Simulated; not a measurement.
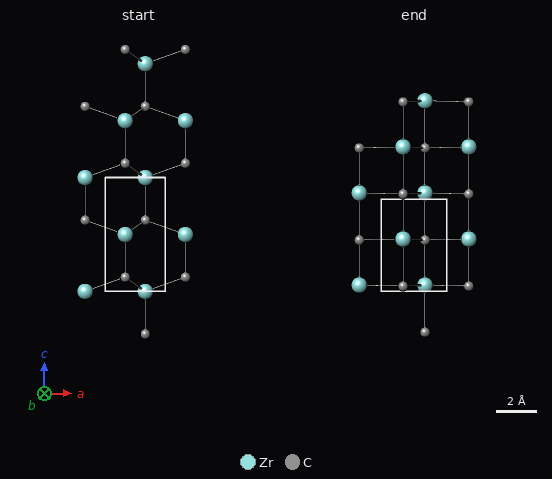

The structure of solid ZrC (built on the wurtzite type) before (left) and after (right) a relaxation, at one scale.

A ball-and-stick model of the cell of the calculation, repeated 1 × 1 × 2 with one cell outlined, seen along the b axis.

All numbers below come from DFT PBE, scalar-relativistic, plane waves, PAW. Set-up: plane-wave cutoff 420 eV; k-point mesh 12 × 12 × 6; occupations gaussian; smearing width 0.05 eV; no spin polarisation; cell and atoms relaxed; force threshold 0.01 eV/Å; at most 60 steps.

Question: Describe what moved and what it gained.

Answer: The largest moves relative to the cell, 0.32 Å, are those of Zr and C atoms. Largest moves by element: C 0.32 Å, Zr 0.32 Å. Cell: a = b 3.558 → 3.887 Å (+9.2 %), c 5.827 → 4.718 Å (−19.0 %). Volume −3.4 %. Among the contacts that change: C–Zr 3.643 → 2.307 Å, Zr–Zr 3.565 → 3.256 Å, C–Zr 2.184 → 2.412 Å, C–Zr 2.180 → 2.245 Å. New near contacts form, among them: C–Zr (3.64 → 2.31 Å). Among the angles between lasting bonds that change: Zr–C–Zr 109.6° → 88.7°, C–Zr–C 109.6° → 88.7°, Zr–C–Zr 109.4° → 119.9°. The space group stays P6_3mc (No. 186). Over 12 accepted moves (18 points after the start) the energy falls by 0.976 eV per cell of the calculation. Largest force component: 0.35 eV/Å at the start, under 0.0001 eV/Å at the end. Pressure: 3.69 GPa at the start and 0.00 GPa at the end. The line search rejected the trial steps at points 5, 7, 9, 11 of the run, counted from 0. At 2 points the geometry stayed and the basis and grid were re-selected for the new cell (energy shift of 15.6 meV per cell of the calculation at most each time).

Cost: the PBE cell relaxation behind this (4 atoms in its input) needed 87 s (wall time) on 2 threads of Arm Neoverse V2, with a peak memory of 0.42 GiB. Launch command: `dft run input.yaml --threads 2 --pin off --max-ram 2662MiB --backend cpu --events-out ev --progress --plain --runs-dir out`. The host was shared with other jobs. The program was a development build.
